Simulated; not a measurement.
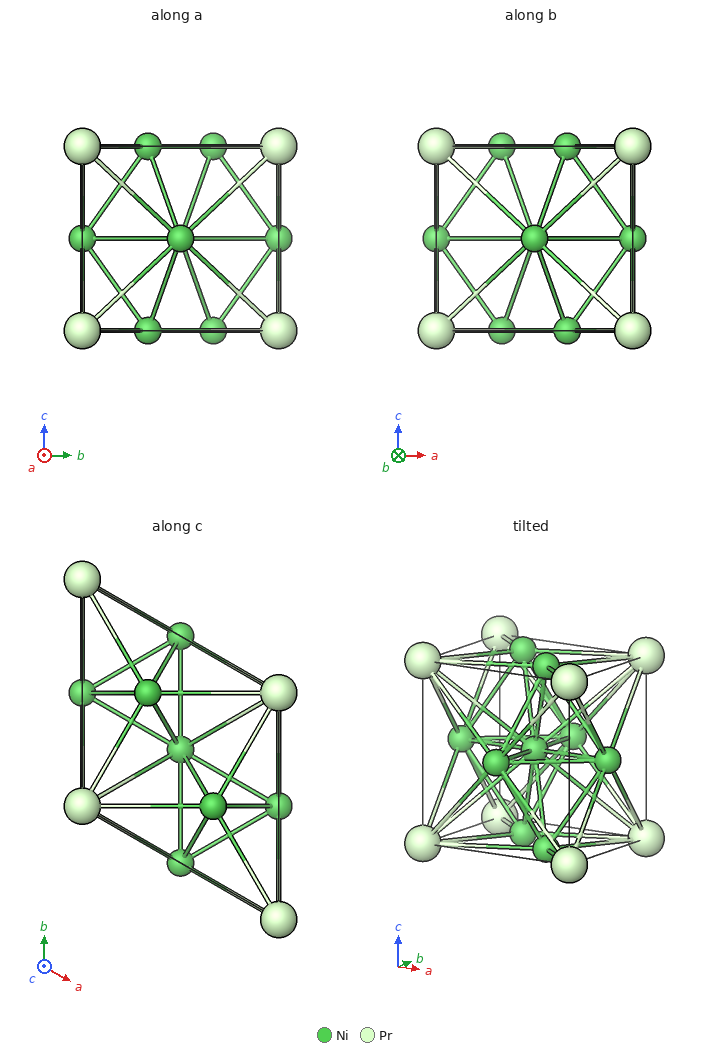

Structure drawing (ball-and-stick), viewed along the a axis, along the b axis, along the c axis and slightly off an axis. The frame is the conventional unit cell; atoms at its boundary are shown with their periodic copies.

Lattice parameters: a = 4.9521 Å, b = 4.9521 Å, c = 4.0236 Å, α = 90.000°, β = 90.000°, γ = 120.000°.

> Record the structure as a CIF with its space group and independent sites.

```cif
data_structure
_symmetry_space_group_name_H-M 'P 6/m m m'
_symmetry_Int_Tables_number 191
_cell_length_a 4.9521
_cell_length_b 4.9521
_cell_length_c 4.0236
_cell_angle_alpha 90.000
_cell_angle_beta 90.000
_cell_angle_gamma 120.000
_cell_volume 85.45
loop_
_atom_site_label
_atom_site_type_symbol
_atom_site_symmetry_multiplicity
_atom_site_Wyckoff_symbol
_atom_site_fract_x
_atom_site_fract_y
_atom_site_fract_z
_atom_site_occupancy
Ni1 Ni 2 c 0.3333 0.6667 0.0000 1
Ni2 Ni 3 g 0.5000 0.0000 0.5000 1
Pr1 Pr 1 a 0.0000 0.0000 0.0000 1
```

The structure is a generated cell, made by putting these elements into a known structure type (the compound may or may not exist in this form); no relaxation was done. An electronic-structure calculation with the program was run on it.

Cost: the run behind this (6 atoms in its input) took 9.7 min on one thread (processor not recorded). The program was a development build.
